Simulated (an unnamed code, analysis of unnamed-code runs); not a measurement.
# Local vibrational mode of the V_K centre (self-trapped hole) in LiF (PBE)

Aim: the local vibrational mode of the V_K centre (self-trapped hole) in LiF, to be set beside the measurement. Set-up: PBE, 64-site cell, PBE lattice, 420 eV, k: the single point 1/4 1/4 1/4, symmetric start. The model is a cell of 64 host atoms. The frequencies come from force constants among the defect atom and its neighbours, with the masses of the isotopes named. Another start tests whether the structure found is the lowest.

Measured beforehand: Stretch of the F2- molecule: 437 cm⁻¹, by Raman (inelastic light scattering) (quoted in “Dependence of polaron migration barriers on the fraction of Fock exchange in hybrid functionals: A systematic study of Vk centers in alkali halides”, 2023, A. S. Tygesen, J. H. Chang, J. M. García-Lastra, quoting earlier work (1978)). The calculation is set beside it at the end.

Calculated with the unnamed code; plane-wave PAW DFT, PBE; relaxation of all atoms of a defect supercell.

### Step 1. The structure

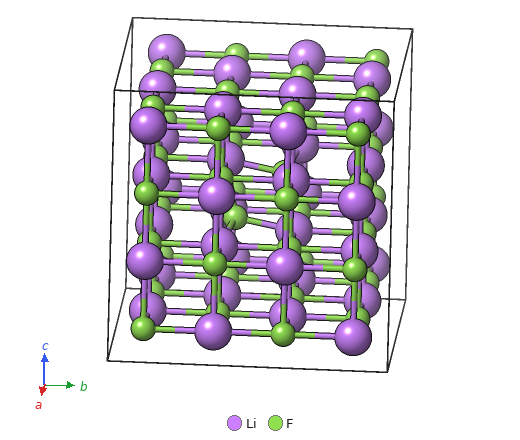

The cell as given, slightly off an axis (lithium purple, fluorine green). Some periodic images of atoms are drawn too.

The cell holds 64 atoms: 32 Li and 32 F. Cell: a = 8.134 Å, b = 8.134 Å, c = 8.134 Å, α = 90.0°, β = 90.0°, γ = 90.0°. It derives from LiF (space group Fm-3m). Nearest the centre at fractional (0.250, 0.375, 0.375): F8 at 0.99 Å, F31 at 0.99 Å, Li19 at 1.44 Å, Li12 at 1.44 Å, F21 at 2.49 Å, Li25 at 2.49 Å, F14 at 2.49 Å, Li2 at 2.49 Å. The cell carries charge +1.

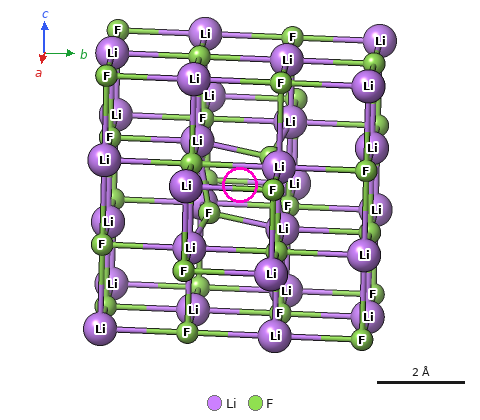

The atoms within 5 Å of the centre. A ring marks the centre wherever it is empty.

The host's primitive cell comes from a first run (plane-wave PAW DFT, PBE; relaxation of the host's cell and atoms): vectors of 2.876, 2.876 and 2.876 Å. That is 8.41 Å³ an atom, 2.9 % over the diffraction cell's volume. The supercell is built on it.

### Step 2. Relaxation, charge +1

Every later number rests on the structure around the defect, so the atoms are relaxed at the host's lattice first.

The input, relax/input.yaml:

```yaml
relax:
  f_tol: 0.01
  max_steps: 80
  escape_saddle: false
crystal:
  lattice:
    - [8.13425752, 0.0, 0.0]
    - [0.0, 8.13425752, 0.0]
    - [0.0, 0.0, 8.13425752]
  atoms:
    - { symbol: Li, position: [0.0, 0.0, 0.0] }
    - { symbol: Li, position: [0.0, 0.25, 0.25] }
    - { symbol: Li, position: [0.25, 0.0, 0.25] }
    - { symbol: Li, position: [0.25, 0.25, 0.0] }
    - { symbol: F, position: [0.0, 0.0, 0.25] }
    - { symbol: F, position: [0.0, 0.25, 0.0] }
    - { symbol: F, position: [0.25, 0.0, 0.0] }
    - { symbol: F, position: [0.25, 0.289044744, 0.289044744] }
    - { symbol: Li, position: [0.0, 0.0, 0.5] }
    - { symbol: Li, position: [0.0, 0.25, 0.75] }
    - { symbol: Li, position: [0.25, 0.0, 0.75] }
    - { symbol: Li, position: [0.25, 0.25, 0.5] }
    - { symbol: F, position: [0.0, 0.0, 0.75] }
    - { symbol: F, position: [0.0, 0.25, 0.5] }
    - { symbol: F, position: [0.25, 0.0, 0.5] }
    - { symbol: F, position: [0.25, 0.25, 0.75] }
    - { symbol: Li, position: [0.0, 0.5, 0.0] }
    - { symbol: Li, position: [0.0, 0.75, 0.25] }
    - { symbol: Li, position: [0.25, 0.5, 0.25] }
    - { symbol: Li, position: [0.25, 0.75, 0.0] }
    - { symbol: F, position: [0.0, 0.5, 0.25] }
    - { symbol: F, position: [0.0, 0.75, 0.0] }
    - { symbol: F, position: [0.25, 0.5, 0.0] }
    - { symbol: F, position: [0.25, 0.75, 0.25] }
    - { symbol: Li, position: [0.0, 0.5, 0.5] }
    - { symbol: Li, position: [0.0, 0.75, 0.75] }
    - { symbol: Li, position: [0.25, 0.5, 0.75] }
    - { symbol: Li, position: [0.25, 0.75, 0.5] }
    - { symbol: F, position: [0.0, 0.5, 0.75] }
    - { symbol: F, position: [0.0, 0.75, 0.5] }
    - { symbol: F, position: [0.25, 0.460955256, 0.460955256] }
    - { symbol: F, position: [0.25, 0.75, 0.75] }
    - { symbol: Li, position: [0.5, 0.0, 0.0] }
    - { symbol: Li, position: [0.5, 0.25, 0.25] }
    - { symbol: Li, position: [0.75, 0.0, 0.25] }
    - { symbol: Li, position: [0.75, 0.25, 0.0] }
    - { symbol: F, position: [0.5, 0.0, 0.25] }
    - { symbol: F, position: [0.5, 0.25, 0.0] }
    - { symbol: F, position: [0.75, 0.0, 0.0] }
    - { symbol: F, position: [0.75, 0.25, 0.25] }
    - { symbol: Li, position: [0.5, 0.0, 0.5] }
    - { symbol: Li, position: [0.5, 0.25, 0.75] }
    - { symbol: Li, position: [0.75, 0.0, 0.75] }
    - { symbol: Li, position: [0.75, 0.25, 0.5] }
    - { symbol: F, position: [0.5, 0.0, 0.75] }
    - { symbol: F, position: [0.5, 0.25, 0.5] }
    - { symbol: F, position: [0.75, 0.0, 0.5] }
    - { symbol: F, position: [0.75, 0.25, 0.75] }
    - { symbol: Li, position: [0.5, 0.5, 0.0] }
    - { symbol: Li, position: [0.5, 0.75, 0.25] }
    - { symbol: Li, position: [0.75, 0.5, 0.25] }
    - { symbol: Li, position: [0.75, 0.75, 0.0] }
    - { symbol: F, position: [0.5, 0.5, 0.25] }
    - { symbol: F, position: [0.5, 0.75, 0.0] }
    - { symbol: F, position: [0.75, 0.5, 0.0] }
    - { symbol: F, position: [0.75, 0.75, 0.25] }
    - { symbol: Li, position: [0.5, 0.5, 0.5] }
    - { symbol: Li, position: [0.5, 0.75, 0.75] }
    - { symbol: Li, position: [0.75, 0.5, 0.75] }
    - { symbol: Li, position: [0.75, 0.75, 0.5] }
    - { symbol: F, position: [0.5, 0.5, 0.75] }
    - { symbol: F, position: [0.5, 0.75, 0.5] }
    - { symbol: F, position: [0.75, 0.5, 0.5] }
    - { symbol: F, position: [0.75, 0.75, 0.75] }
total_charge: 1
basis:
  ecutwfc: 420
  xc_grid: 2
hamiltonian:
  xc: pbe
kpoints:
  mp_grid: { grid: [1, 1, 1], shift: [0.25, 0.25, 0.25] }
magnetization:
  spin_polarized: true
  initial_magnetization: 1
  spin_locking: { lock_magnetization: hard }
scf:
  occupations: { method: fermi_dirac, width: 0.01 }
  max_iter: 120
output:
  forces: true
checkpoint:
  write: "../relax.run"
  compress: false
  write_wavefunctions: true
  write_every: 100000
```

On the command line:

```bash
> dft run input.yaml --threads 2 --pin off --max-ram 3768MiB --backend cpu --events-out ev --progress --plain --runs-dir out
```

Numbers of over 12 decimals in the logs are rounded to 6 here.

Output:

```text
[... repeated set-up lines and file paths are left out, and long positions are rounded to six places ...]
Engine: dft, aarch64-unknown-linux-gnu
Pseudopotentials: kind: paw
Pseudopotential: Li, paw, valence charge 3, recommended cutoff 420 eV (normal), Li.paw
Pseudopotential: F, paw, valence charge 7, recommended cutoff 420 eV (normal), F.paw
Functional definition: PBE
  parameter kappa = 0.804
  parameter beta = 0.066725
  exchange = pbe_x(kappa = kappa, mu = beta*pi^2/3)
  correlation = pbe_c(beta = beta)
Crystal: 64 atoms, lattice volume = 538.212 Å³
Basis set: ecut = 420 eV, 10443 PW (Γ), exchange–correlation on 120×120×120 points (8 copies of the dense FFT grid, shifted against one another)
Bands: 224, of which v1, the nominal top of the filled ones, is band 160 counted from 1 (159 counted from 0)
Symmetry: 4 space group operations
k-points: 1
Non-local potential: Li, projectors of the file, l = 0: 3, l = 1: 2, l = 2: 1
Non-local potential: F, projectors of the file, l = 0: 2, l = 1: 2, l = 2: 1
PAW form: soft (Blöchl's): semilocal exchange-correlation on the pseudo side does not see the compensation charge
PAW one-centre angular grid: Li, 110 points (default); XC on 64 Gauss nodes
PAW one-centre angular grid: F, 110 points (default); XC on 64 Gauss nodes
Initial density: superposition of atomic densities (chi_scale 0.1, normalization cell, long waves kept (reshape's long-wave potential 0.10 eV rms))
Starting moments: Σ|m| = 1 μB on 64 of 64 sites
Initial wavefunctions: pseudopotential atomic-orbital guess
Functional: x = pbe(κ = 0.804, μ = 0.219515), c = pbe(β = 0.066725)
SCF iter   1: F=—  HF=-32516.856729 eV  |F-HF|=—  |Δ(HF+E_count)|=         —  Δρ=4.00e-2 (↑2.70e-2 ↓4.00e-2)  dr2=1.30e1  dr2_m=1.02e0  M=1.000 μB ∫|m|=1.044 μB  β_m=0.30  ethr=3.10e-3  ⟨swp⟩=6.0  Hψ=1930  notcnv=0  defer=44
preconditioner: auto → Resta (q_TF=auto, 2.501 Å⁻¹)  ε∞=2.8  [insulator: Δε(μ)=0.965 eV  Ē_g=19.108 eV  σ=0.010 eV  W_gap=1.00  n_scr=146 (ndim 8)  ℏωp=25.6 eV  f_vac=0.000  D(μ)=0.00/eV (n_scr^D=0)  ε∞_Penn≈2.8]
spin=Collinear: Resta preconditioning applied to the charge; magnetization (m = ρ↑ − ρ↓) channel mixes plain (no charge-response kernel on spin).
SCF iter   2: F=—  HF=-32516.546483 eV  |F-HF|=—  |Δ(HF+E_count)|=   3.10e-1  Δρ=2.62e-2 (↑2.09e-2 ↓2.62e-2)  dr2=6.79e0  dr2_m=1.22e-1  M=1.000 μB ∫|m|=1.031 μB  β_m=0.38  ethr=3.10e-3  ⟨swp⟩=2.0  Hψ=724  notcnv=0  defer=112
SCF iter   3: F=—  HF=-32516.981248 eV  |F-HF|=—  |Δ(HF+E_count)|=   4.35e-1  Δρ=2.70e-2 (↑1.45e-2 ↓2.70e-2)  dr2=5.42e0  dr2_m=6.46e-1  M=1.000 μB ∫|m|=1.074 μB  β_m=0.27  ethr=2.13e-3  ⟨swp⟩=2.0  Hψ=724  notcnv=0  defer=112
SCF iter   4: F=—  HF=-32516.682531 eV  |F-HF|=—  |Δ(HF+E_count)|=   2.99e-1  Δρ=1.16e-2 (↑7.26e-3 ↓1.16e-2)  dr2=1.44e0  dr2_m=6.98e-2  M=1.000 μB ∫|m|=1.048 μB  β_m=0.44  ethr=1.70e-3  ⟨swp⟩=2.0  Hψ=629  notcnv=0  defer=112
SCF iter   5: F=—  HF=-32516.737119 eV  |F-HF|=—  |Δ(HF+E_count)|=   5.46e-2  Δρ=1.12e-2 (↑1.97e-3 ↓1.12e-2)  dr2=6.67e-1  dr2_m=1.51e-1  M=1.000 μB ∫|m|=1.088 μB  β_m=0.63  ethr=4.52e-4  ⟨swp⟩=2.0  Hψ=628  notcnv=0  defer=112
SCF iter   6: F=—  HF=-32516.774043 eV  |F-HF|=—  |Δ(HF+E_count)|=   3.69e-2  Δρ=8.10e-3 (↑1.01e-3 ↓8.10e-3)  dr2=4.85e-1  dr2_m=7.95e-2  M=1.000 μB ∫|m|=1.068 μB  β_m=0.57  ethr=2.09e-4  ⟨swp⟩=2.0  Hψ=448  notcnv=0  defer=112
SCF iter   7: F=—  HF=-32516.781902 eV  |F-HF|=—  |Δ(HF+E_count)|=   7.86e-3  Δρ=4.96e-3 (↑7.09e-4 ↓4.96e-3)  dr2=1.90e-1  dr2_m=2.84e-2  M=1.000 μB ∫|m|=1.063 μB  β_m=0.32  ethr=1.52e-4  ⟨swp⟩=2.0  Hψ=428  notcnv=0  defer=112
SCF iter   8: F=—  HF=-32516.783442 eV  |F-HF|=—  |Δ(HF+E_count)|=   1.54e-3  Δρ=1.10e-3 (↑3.16e-4 ↓1.10e-3)  dr2=6.93e-3  dr2_m=1.49e-3  M=1.000 μB ∫|m|=1.062 μB  β_m=0.32  ethr=5.96e-5  ⟨swp⟩=2.0  Hψ=352  notcnv=0  defer=112
SCF iter   9: F=—  HF=-32516.785325 eV  |F-HF|=—  |Δ(HF+E_count)|=   1.88e-3  Δρ=4.04e-3 (↑1.96e-4 ↓4.04e-3)  dr2=1.11e-1  dr2_m=1.95e-2  M=1.000 μB ∫|m|=1.062 μB  β_m=0.32  ethr=2.17e-6  ⟨swp⟩=2.0  Hψ=570  notcnv=0  defer=112
SCF iter  10: F=—  HF=-32516.784040 eV  |F-HF|=—  |Δ(HF+E_count)|=   1.29e-3  Δρ=6.52e-4 (↑1.12e-4 ↓6.52e-4)  dr2=2.58e-3  dr2_m=5.57e-4  M=1.000 μB ∫|m|=1.062 μB  β_m=0.19  ethr=2.17e-6  ⟨swp⟩=2.0  Hψ=351  notcnv=0  defer=112
SCF iter  11: F=—  HF=-32516.783931 eV  |F-HF|=—  |Δ(HF+E_count)|=   1.08e-4  Δρ=2.65e-4 (↑7.53e-5 ↓2.65e-4)  dr2=1.07e-3  dr2_m=7.05e-5  M=1.000 μB ∫|m|=1.061 μB  β_m=0.30  ethr=8.09e-7  ⟨swp⟩=1.5  Hψ=337  notcnv=0  defer=112
SCF iter  12: F=—  HF=-32516.784677 eV  |F-HF|=—  |Δ(HF+E_count)|=   7.46e-4  Δρ=4.59e-4 (↑5.50e-5 ↓4.59e-4)  dr2=1.71e-3  dr2_m=2.46e-4  M=1.000 μB ∫|m|=1.061 μB  β_m=0.47  ethr=3.37e-7  ⟨swp⟩=1.0  Hψ=336  notcnv=0  defer=112
SCF iter  13: F=—  HF=-32516.784604 eV  |F-HF|=—  |Δ(HF+E_count)|=   7.28e-5  Δρ=4.26e-5 (↑2.08e-5 ↓4.26e-5)  dr2=6.40e-5  dr2_m=1.74e-6  M=1.000 μB ∫|m|=1.061 μB  β_m=0.54  ethr=3.37e-7  ⟨swp⟩=1.0  Hψ=336  notcnv=0  defer=112
SCF iter  14: F=—  HF=-32516.784593 eV  |F-HF|=—  |Δ(HF+E_count)|=   1.14e-5  Δρ=3.17e-5 (↑1.47e-5 ↓3.17e-5)  dr2=1.73e-5  dr2_m=9.62e-7  M=1.000 μB ∫|m|=1.061 μB  β_m=0.55  ethr=2.01e-8  ⟨swp⟩=3.0  Hψ=561  notcnv=0  defer=112
[...]
SCF iter  18: F=—  HF=-32516.784589 eV  |F-HF|=—  |Δ(HF+E_count)|=   6.36e-8  Δρ=5.56e-6 (↑1.31e-6 ↓5.56e-6)  dr2=2.61e-7  dr2_m=3.49e-8  M=1.000 μB ∫|m|=1.061 μB  β_m=0.80  ethr=2.91e-10  ⟨swp⟩=2.0  Hψ=759  notcnv=0
SCF iter  19: F=-32516.784588 eV  HF=-32516.784589 eV  |F-HF|=8.13e-8  |Δ(HF+E_count)|=   5.71e-9  Δρ=4.07e-6 (↑6.66e-7 ↓4.07e-6)  dr2=1.01e-7  dr2_m=2.02e-8  M=1.000 μB ∫|m|=1.061 μB  ethr=8.18e-11  ⟨swp⟩=2.0  Hψ=775  notcnv=0
SCF 1 converged in 19 iterations: F = -32516.784588 eV  dr2 = 1.01e-7
  greatest PAW one-centre occupation: 1.000 electrons in one spin orbital (limit 2), on the Li atom at site 18 (counted from 0), in its partial waves of l = 0
relax step   1: F+E_penalty+E_count = -32516.78458843 eV  Δ(F+E_penalty+E_count) = +0.000e0 eV  max|allowed force component| = 2.562e0 eV/Å  Δτ_max = 0.0000 Å  (19 SCF iters, dr2 threshold 2.50e-6 eV, accepted)
[...]
relax step   2: F+E_penalty+E_count = -32517.49423022 eV  Δ(F+E_penalty+E_count) = -7.096e-1 eV  max|allowed force component| = 1.498e0 eV/Å  Δτ_max = 0.1002 Å  (13 SCF iters, dr2 threshold 1.00e-4 eV, accepted)
relax step   3: F+E_penalty+E_count = -32518.06323885 eV  Δ(F+E_penalty+E_count) = -5.690e-1 eV  max|allowed force component| = 5.913e-1 eV/Å  Δτ_max = 0.2000 Å  (15 SCF iters, dr2 threshold 1.00e-4 eV, accepted)
relax step   4: F+E_penalty+E_count = -32518.19512076 eV  Δ(F+E_penalty+E_count) = -1.319e-1 eV  max|allowed force component| = 2.441e-2 eV/Å  Δτ_max = 0.1495 Å  (8 SCF iters, dr2 threshold 5.45e-5 eV, accepted)
relax step   5: F+E_penalty+E_count = -32518.19512531 eV  Δ(F+E_penalty+E_count) = -4.551e-6 eV  max|allowed force component| = 2.433e-2 eV/Å  Δτ_max = 0.0000 Å  (5 SCF iters, accepted)
[...]
relax step   6: F+E_penalty+E_count = -32518.19644725 eV  Δ(F+E_penalty+E_count) = -1.322e-3 eV  max|allowed force component| = 2.868e-3 eV/Å  Δτ_max = 0.0090 Å  (9 SCF iters, accepted)
NSCF: frozen V_eff on 1 k-points
the band table was solved once a step of the walk had ended and its energy, with any forces and stress, was formed, with the checks that follow a solve (1940 applications of the Hamiltonian). They found nothing against the state; [...]
SCF converged after 9 iterations
Stability checked in part: among states of this total moment the steps that led to this state did not find it unstable. No probe was made; neither looks for a lower state of another moment (fixed_total_moment; see scf.lower_state_search)
Magnetization: 1.0000 μB (160.0000 up, 159.0000 down)
Absolute magnetization: 1.0601 μB (∫|ρ↑−ρ↓|, with the PAW one-centre terms)
Spin contamination: 0.0002 ħ² per cell (⟨S²⟩ above its minimum at these occupations)
Per-site moments (μB) at R_I (Å): [(-0.000102761, 0.838664), (-0.000102793, 0.838651), (-0.000101924, 0.838727), [... 61 left out ...]
Free energy (F): -32518.196447 eV
Harris-Foulkes:  -32518.196447 eV  (|F-HF|=4.18e-8)
Internal energy: -32518.182026 eV  (E = F + TS)
E sigma→0 (E₀):  -32518.189237 eV
Entropy (-TS):   -0.014421 eV (-0.225 meV/atom)
Fermi energy:    0.688051 (↑ 5.344612, ↓ 0.688051) eV
--- Per-component energies (eV) ---
  E_band       = -3846.977631
  E_kinetic    = 7350.294862
  E_local      = -20756.129715  (includes V_loc(G=0)·N_el)
  E_nonlocal   = 1289.851708
  E_hartree    = 7272.692429
  E_xc         = -2924.978193
  E_vxc        = -3751.286669  (∫ρ·V_xc dr)
  E_paw        = -7093.355221  (= ΣΔE_a)
  E_vpaw       = -2525.164306  (= ΣTr[D̂ρ^β])
  E_aug_tail   = 0.071563  (compensation charges beyond the density's cutoff)
  E_ewald      = -17656.629459
  E_smearing   = -0.014421  (= −TS)
  E_closure    = -0.000000  (closes the sum)
  E_deformation_potential = 15.115856  (in the stress; not in F)
  Σ components = -32518.196447   (vs F -32518.196447, Δ=0.00e0)
--- Forces (eV/Å), atoms counted from 1 ---
  atom   1  Li    -0.00130063    -0.00169436    -0.00169436
  atom   2  Li    -0.00021371     0.00155184     0.00155184
  [... 5 atoms left out ...]
  atom   8  F      0.00051123    -0.00044591    -0.00044591
  [... 3 atoms left out ...]
  atom  12  Li     0.00000000     0.00117273    -0.00117273
  [... 1 atom left out ...]
  atom  14  F     -0.00017692    -0.00084945     0.00069167
  [... 4 atoms left out ...]
  atom  19  Li     0.00000000    -0.00117273     0.00117273
  [... 1 atom left out ...]
  atom  21  F     -0.00017692     0.00069167    -0.00084945
  [... 3 atoms left out ...]
  atom  25  Li     0.00118394    -0.00084284    -0.00084284
  [... 5 atoms left out ...]
  atom  31  F     -0.00051123     0.00044591     0.00044591
  [... 21 atoms left out ...]
  atom  53  F      0.00017692     0.00084945    -0.00069167
  [... 3 atoms left out ...]
  atom  57  Li     0.00021371    -0.00155184    -0.00155184
  [... 7 atoms left out ...]
  max |Σ_I F_I| component: 1.08e-18 eV/Å
--- Band table (eV) ---
  k-point 0 ↑: bands = ["-40.1349", "-40.1184", "-40.1180", "-40.1177", [... 216 left out ...] "18.3629", "18.3630", "18.3630", "18.6886"]
  k-point 0 ↓: bands = ["-40.1354", "-40.1189", "-40.1186", "-40.1182", [... 216 left out ...] "18.3674", "18.3675", "18.3676", "18.6955"]
--- Relaxed structure (6 steps of the walk, 6 accepted, 0 SCFs on fresh bases) ---
  F+E_penalty+E_count = -32518.19644725 eV   max|allowed force component| = 2.868e-3 eV/Å
  atoms:
    - { symbol: Li, position: [2.894250329443823e-5, 5.762381555509963e-5, 5.762381555509974e-5] }
    - { symbol: Li, position: [-1.4089433846252736e-5, 0.249931, 0.249931] }
    [... 5 atoms left out ...]
    - { symbol: F, position: [0.249972, 0.250003, 0.250003] }
    [... 3 atoms left out ...]
    - { symbol: Li, position: [0.25, 0.249987, 0.500013] }
    [... 1 atom left out ...]
    - { symbol: F, position: [1.3680901364613232e-6, 0.250007, 0.499992] }
    [... 4 atoms left out ...]
    - { symbol: Li, position: [0.25, 0.500013, 0.249987] }
    [... 1 atom left out ...]
    - { symbol: F, position: [1.3680901364613232e-6, 0.499992, 0.250007] }
    [... 3 atoms left out ...]
    - { symbol: Li, position: [-5.44132821352813e-5, 0.500029, 0.500029] }
    [... 5 atoms left out ...]
    - { symbol: F, position: [0.250028, 0.499997, 0.499997] }
    [... 21 atoms left out ...]
    - { symbol: F, position: [0.499999, 0.499993, 0.250008] }
    [... 3 atoms left out ...]
    - { symbol: Li, position: [0.500014, 0.500069, 0.500069] }
    [... 7 atoms left out ...]
```

Elapsed: 1.8 min, on 2 threads of Arm Neoverse V2, shared host; peak memory 1.5 GiB; 3.4 min of CPU time.

(Continued in part 2 of 2.)

[Logs are printed without paths, hosts, clocks, repeated set-up lines and the standing remarks that a program may print on its own settings, such as how far it seeks lower states.]

[Hosts, paths, dates, database ids (printed as entryN), source tags and the programs' standing remarks are cut or masked in the printed files.]

[For some hosts the program warned that the k-mesh of the response run may be too coarse for force constants and the static dielectric constant; such warnings are not shown here.]
